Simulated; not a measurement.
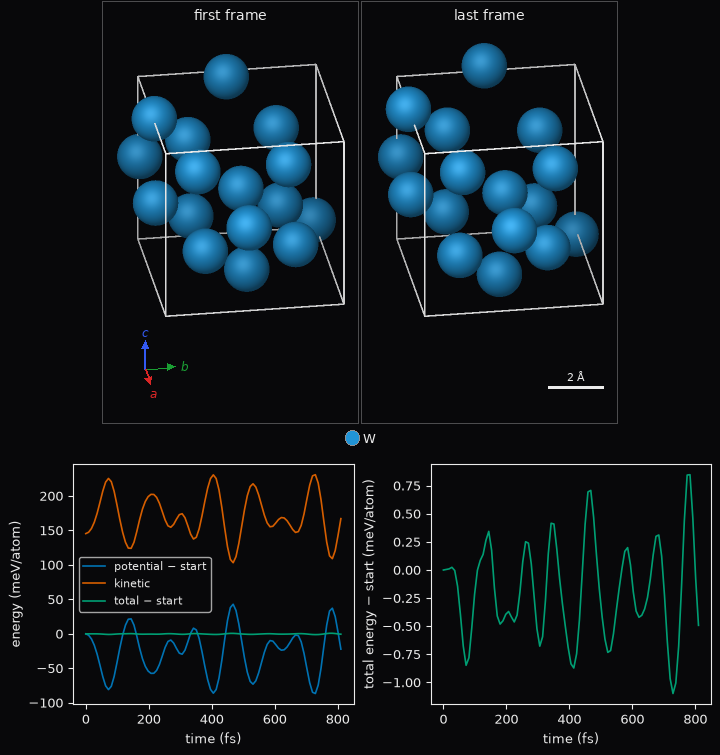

First-principles dynamics of a 16-atom cell of W, 810 fs long. It starts from the last geometry of an earlier run, with fresh velocities. The picture is a spheres-only view of the simulation cell, seen from a free direction.

These are results of an electronic-structure code, DFT PBE, scalar-relativistic, plane waves, PAW, not measurements. Settings: plane-wave cutoff 420 eV; k-point mesh 3 × 3 × 3; Fermi-Dirac smearing 0.17 eV; volume 1.15 times that of the reference cell; constant energy (NVE); velocities drawn for 1200 K; time step 9 fs.

Input
```yaml
crystal:
  lattice:
    - [6.621398, 0.0, 0.0]
    - [0.0, 6.621398, 0.0]
    - [0.0, 0.0, 6.621398]
  atoms:
    - { symbol: W, position: [0.01234353, -0.01760469, 0.05008293] }
    - { symbol: W, position: [0.48796677, 0.01592806, -0.02882798] }
    - { symbol: W, position: [0.02112139, 0.4929226, -0.0274001] }
    - { symbol: W, position: [0.01457852, 0.00856206, 0.51462666] }
    - { symbol: W, position: [0.22765516, 0.26138882, 0.23060264] }
    - { symbol: W, position: [0.52119208, 0.52966715, 0.02326397] }
    - { symbol: W, position: [0.52674478, 0.01636331, 0.4708529] }
    - { symbol: W, position: [0.74008074, 0.26266404, 0.25730051] }
    - { symbol: W, position: [-0.02239107, 0.47138437, 0.49805937] }
    - { symbol: W, position: [0.23329698, 0.76307599, 0.26368449] }
    - { symbol: W, position: [0.26735155, 0.2384362, 0.72099755] }
    - { symbol: W, position: [0.50613623, 0.49918394, 0.51453154] }
    - { symbol: W, position: [0.73512893, 0.7702718, 0.25835047] }
    - { symbol: W, position: [0.74660506, 0.21937501, 0.75307759] }
    - { symbol: W, position: [0.24383477, 0.73838764, 0.74575224] }
    - { symbol: W, position: [0.73835458, 0.7299937, 0.7550452] }
basis:
  ecutwfc: 420.0
kpoints:
  mp_grid: { grid: [3, 3, 3] }
hamiltonian:
  xc: pbe
scf:
  occupations: { method: fermi_dirac, width: 0.17 }
  lower_state_search: "off"
  max_iter: 58
md:
  timestep: 9
  n_steps: 90
  ensemble: nve
  temperature: 1200.0
  initial_velocities: maxwell_boltzmann
  seed: 689993
```

Launched with:
```bash
dft run input.yaml --threads 4 --pin off --max-ram 10240MiB --backend cpu --events-out ev --progress --plain --runs-dir out
```

Is this trajectory numerically sound?

Answer. The total energy stays between −1.1 and 0.85 meV per atom of its start. A straight-line fit has a slope that amounts to +0.075 meV per atom over 810 fs (under 0.1 % of the mean kinetic energy), and the ripple about it is 1.3 % of the kinetic energy's fluctuation. With a drift under 2 % and a ripple under 7 %, the integration is accurate. The time step of 9 fs is long for the fastest vibrations here (lightest element tungsten). Over the second half the temperature averages 1398 K (spread ±296 K). The potential energy in the second half lies on average 24.2 meV per atom below the first frame.

The run took 23 min on 4 threads of Arm Neoverse V2, with other jobs on the host, peak memory 1.6 GiB.
